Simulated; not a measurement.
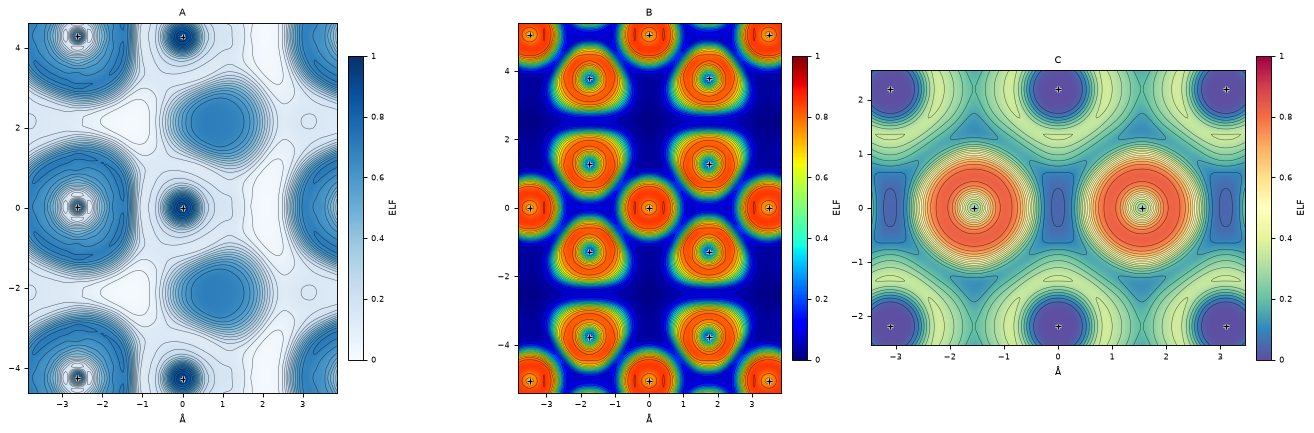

The electron localisation function of 3 systems, each on a plane through atoms (crosses mark nuclei in the plane).

Theory: DFT, r2SCAN, plane waves, PAW.

System 1: SnO, the (110) plane of the conventional cell. Space group Pm-3m; started from the CsCl prototype, which need not be the ambient phase.

```yaml
crystal:
  lattice:
    - [3.10341, 0.00000, 0.00000]
    - [0.00000, 3.10341, 0.00000]
    - [0.00000, 0.00000, 3.10341]
  atoms:
    - { symbol: Sn, position: [0.00000, 0.00000, 0.00000] }
    - { symbol: O, position: [0.50000, 0.50000, 0.50000] }
```

System 2: HfO2, the (010) plane of the conventional cell. Space group Immm; started from the fluorite prototype, which need not be the ambient phase; changed on purpose from its base cell (shear xy strain +4.7%).

```cif
data_structure
_symmetry_space_group_name_H-M 'P 1'
_symmetry_Int_Tables_number 1
_cell_length_a 3.4929
_cell_length_b 3.6607
_cell_length_c 5.0584
_cell_angle_alpha 90.000
_cell_angle_beta 90.000
_cell_angle_gamma 90.000
_cell_volume 64.68
loop_
_atom_site_label
_atom_site_type_symbol
_atom_site_fract_x
_atom_site_fract_y
_atom_site_fract_z
_atom_site_occupancy
Hf1 Hf 0.00000 0.00000 0.00000 1
Hf2 Hf 0.50000 0.50000 0.50000 1
O1 O 0.00000 0.50000 0.24666 1
O2 O 0.50000 0.00000 0.74666 1
O3 O 0.50000 0.00000 0.25334 1
O4 O 0.00000 0.50000 0.75334 1
```

System 3: CuI, the (11̄0) plane of the conventional cell. Space group Cmc2₁; started from the wurtzite prototype, which need not be the ambient phase; changed on purpose from its base cell (uniaxial x strain +2.5%); computed without spin polarisation.

```
CELL_PARAMETERS angstrom
4.35262 0.00000 0.00000
0.00000 -7.35508 0.00000
0.00000 0.00000 -7.00056
ATOMIC_POSITIONS crystal
Cu 0.00000 0.66690 0.99980
Cu 0.50000 0.16690 0.99980
Cu 0.50000 0.83310 0.49980
Cu 0.00000 0.33310 0.49980
I 0.00000 0.67004 0.62520
I 0.50000 0.17004 0.62520
I 0.50000 0.82996 0.12520
I 0.00000 0.32996 0.12520
```

Q: Which map belongs to which system?

A: Panel A is system 3, CuI: the plane holds Cu and I. Cu–I (2.62 Å): the ELF is about 0.55 at the midpoint. Panel B is system 2, HfO2: the plane holds Hf and O. Hf–O (2.17 Å): the ELF peaks at about 0.85 in the valence shell of O, 0.6 Å from its nucleus, and drops to about 0.15 between the two atoms; no localised pair shows between them. Panel C is system 1, SnO: the plane holds Sn and O. Sn–O (2.69 Å): the ELF is about 0.15 at the midpoint; no shared electron pair shows on this line.

Cost: 3 timed runs behind this (r2SCAN single point; inputs of 2 to 4 atoms) took 3.1 s to 2.2 min of wall time each, on 2 to 4 threads (processor not recorded). Launch command of the longest: `dft run input.yaml --threads 2 --pin off --max-ram 2211MiB --backend cpu --events-out ev --progress --plain --runs-dir out`. The program was a development build.
